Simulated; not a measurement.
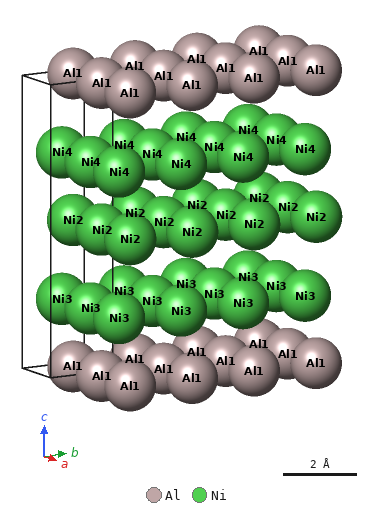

Starting structure of solid AlNi3 (a generated structure, set up in P-6m2) (coarse preliminary run). The picture is a spheres-only view of the cell of the calculation, repeated 3 × 4 × 1 with one cell outlined, seen slightly off an axis.

These are results of an electronic-structure code, DFT PBE, scalar-relativistic, plane waves, PAW, not measurements.

The input:
```yaml
crystal:
  lattice:
    - [2.55051126, 0.0, 0.0]
    - [-1.27525563, 2.20880754, 0.0]
    - [0.0, 0.0, 8.12344111]
  atoms:
    - { symbol: Al, position: [0.33333333, 0.66666667, 0.0] }
    - { symbol: Ni, position: [0.33333333, 0.66666667, 0.5], spin: -2.0 }
    - { symbol: Ni, position: [0.66666667, 0.33333333, 0.25], spin: -2.0 }
    - { symbol: Ni, position: [0.66666667, 0.33333333, 0.75], spin: 2.0 }
basis:
  ecutwfc: 420
kpoints:
  mp_grid: { grid: [6, 6, 2] }
hamiltonian:
  xc: pbe
scf:
  occupations: { method: gaussian, width: 0.1 }
  lower_state_search: "off"
output:
  forces: true
  stress: true
  eigenvalues: true
  populations: true
magnetization:
  spin_polarized: true
relax:
  adjacent_minimum: "off"
  f_tol: 0.04
  max_steps: 70
  cell: { stress_tol: 0.4 }
```

Launched with:
```bash
dft run input.yaml --threads 1 --pin off --max-ram 2560MiB --backend cpu --events-out ev --progress --plain --runs-dir out
```

Question: What does the optimiser find from here?

Answer: Over 3 accepted moves (4 points after the start) the energy falls by 25.3 meV per atom. Largest force component: 0.42 eV/Å at the start, 0.0057 eV/Å at the end. Pressure: 2.87 GPa at the start and −0.08 GPa at the end. The SCF was repeated once at an unchanged geometry on a basis and grid sized afresh for the cell, which shifted the energy by 0.1 meV per atom at most. The largest moves relative to the cell, 0.043 Å, are those of Ni3 and Ni4. Ni3 goes along −c. Al stays in place. The drawn cell changes as follows: a = b 2.551 → 2.615 Å (+2.5 %), c 8.123 → 7.865 Å (−3.2 %); the volume changes by +1.7 %. Some distances before and after: Ni2–Ni2 2.551 → 2.615 Å, Al1–Al1 2.551 → 2.615 Å, Al1–Ni3 2.509 → 2.445 Å, Ni2–Ni3 2.509 → 2.513 Å. The space group stays P-6m2 (No. 187). The program noted that the starting moments weren't kept.

The structure at the end:

```
Al Ni
1.0
     2.61463    0.00000    0.00000
    -1.30732    2.26433    0.00000
     0.00000    0.00000    7.86479
Al Ni
1 3
Direct
  0.33333 0.66667 0.00000
  0.33333 0.66667 0.50000
  0.66667 0.33333 0.24456
  0.66667 0.33333 0.75544
```

The end point in the same view:

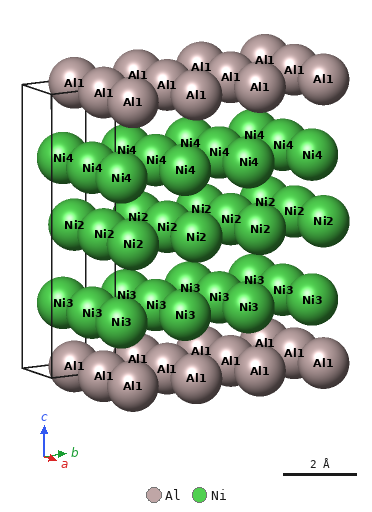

Limits of the set-up: the k-point mesh may be coarse for a cell with partly filled bands.

Cost: the PBE cell relaxation behind this (4 atoms in its input) took 59 s on one thread of Arm Neoverse V1, with a peak memory of 0.32 GiB. The host was shared, and the program was a development build.
